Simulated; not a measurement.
System: Rh, space group Fm-3m (No. 225) (one of a set of cubic test structures, which need not be the stable phase).

One of the inputs:
```
crystal:
  lattice:
    - [0.0, 1.902147263746, 1.902147263746]
    - [1.902147263746, 0.0, 1.902147263746]
    - [1.902147263746, 1.902147263746, 0.0]
  atoms:
    - { symbol: Rh, position: [0.0, 0.0, 0.0] }
kpoints:
  mp_grid: { grid: [6, 6, 6] }
hamiltonian:
  xc: hse06
  pseudopotentials: { kind: paw, source: dft }
scf:
  occupations: { method: fermi_dirac, width: 0.1 }
  convergence: { dr2_threshold: "1e-10 eV" }
  exx: { energy_threshold: "1e-8 eV", singularity: regularized }
output:
  forces: true
  stress: true
  eigenvalues: true
```

Command:
```bash
dft run input.yaml --threads 2
```

Computed with a development build: equation of state of a cubic crystal from periodic Kohn-Sham density functional theory without spin, third-order Birch-Murnaghan fit to the free energies; pressure corrected for the finite basis. Level: HSE06.

- structure type: fcc
- atoms in cell: 1
- space group number: 225
- lattice centring: face-centred primitive
- k mesh: 6×6×6
- occupation method: Fermi–Dirac
- occupation width: 0.1 eV
- wave cutoff: 540 eV
- datasets: hand-made PAW
- density tolerance: 1e-10 eV
- bands: 13
- density cutoff ratio: 4
- search for lower states: default
- exchange singularity: regularized

Predict the energy above the lowest point and pressure against volume. The volume takes the values 12.92, 13.34, 13.76, 14.19, 14.61 Å³/atom.

A third-order Birch–Murnaghan fit gives V0 = 13.57 Å³/atom, B0 = 284 GPa and B′ = 5.3. The energy above the lowest point is 28.2 meV/atom at volume 12.92 Å³/atom and 57.6 meV/atom at 14.61 Å³/atom; the lowest computed point is at volume 13.76 Å³/atom (0.0 meV/atom), and no other minimum shows. The pressure falls from 15.8 GPa at volume 12.92 Å³/atom to −17.2 GPa at 14.61 Å³/atom, and changes sign near 13.58 Å³/atom.

```tsv
volume (Å³/atom)	energy above the lowest point (meV/atom)	pressure (GPa)
12.92	28.2	15.8
13.34	1.1	5.0
13.76	0.0	-3.9
14.19	20.1	-11.2
14.61	57.6	-17.2
```

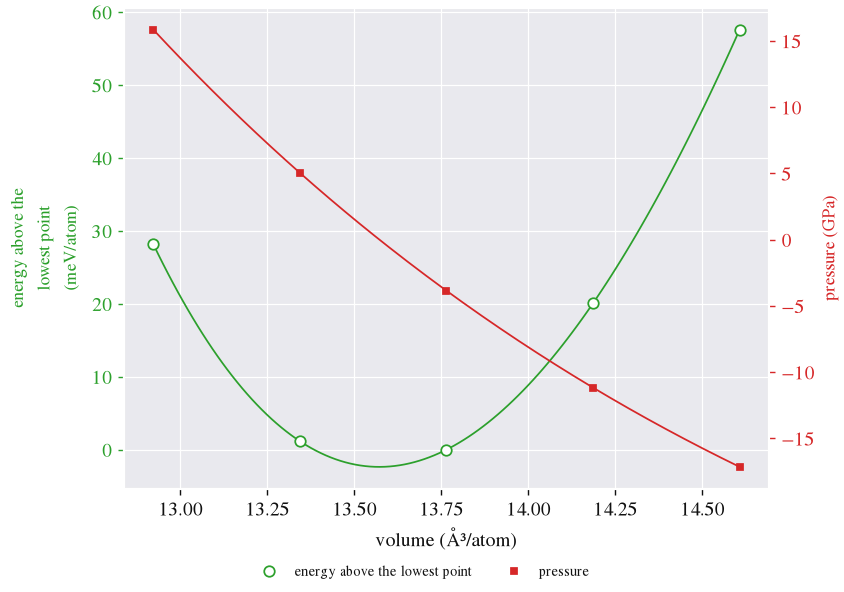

Limits of the calculation: coarse k-mesh, values are not converged in k.
